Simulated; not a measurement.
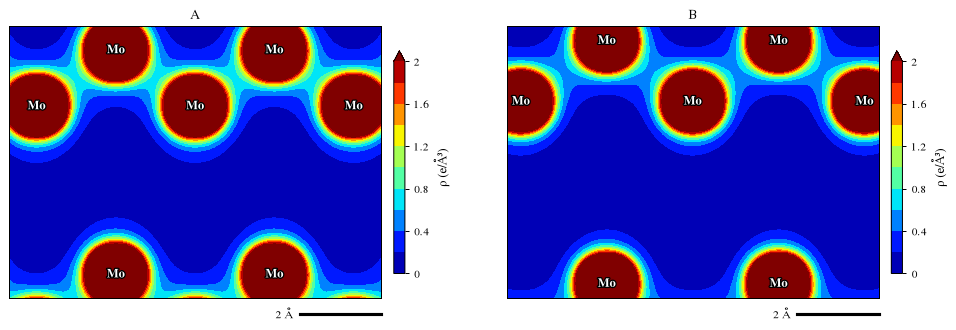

Mo. The valence pseudo-density of two cells that differ in size, on the (101̄) plane of each (indices in the axes of the calculation cell), at one length scale and on one colour scale; one has 20.7 and the other 26.3 Å³ an atom.

Computed with DFT, RPBE, plane waves (420 eV) with PAW, scalar-relativistic.

Core electrons are frozen (PAW), and the valence fields are smoothed inside the atomic spheres.

The larger cell:

```cif
data_structure
_symmetry_space_group_name_H-M 'P 1'
_symmetry_Int_Tables_number 1
_cell_length_a 4.2069
_cell_length_b 4.2069
_cell_length_c 4.2069
_cell_angle_alpha 60.000
_cell_angle_beta 60.000
_cell_angle_gamma 60.000
_cell_volume 52.65
loop_
_atom_site_label
_atom_site_type_symbol
_atom_site_fract_x
_atom_site_fract_y
_atom_site_fract_z
_atom_site_occupancy
Mo1 Mo 0.12500 0.12500 0.12500 1
Mo2 Mo 0.87500 0.87500 0.87500 1
```

The smaller cell: a = 3.882 Å, b = 3.882 Å, c = 3.882 Å, α = 60.00°, β = 60.00°, γ = 60.00°.

> Which panel shows the smaller cell, and what does the compression change?

Panel A is the smaller cell, by 21 % in volume. From the larger cell to the smaller, Mo–Mo goes from 2.58 to 2.38 Å, and the density at its midpoint from 0.55 to 0.74 e/Å³, the ELF there from 0.45 to 0.35; the pressure goes from −9 to 17 GPa.

Run times: of two timed runs behind this (RPBE equation of state; inputs of 2 atoms), the shorter took 0.82 s of wall time and the longer 0.89 s, on 2 threads (processor not recorded). The program was a development build.
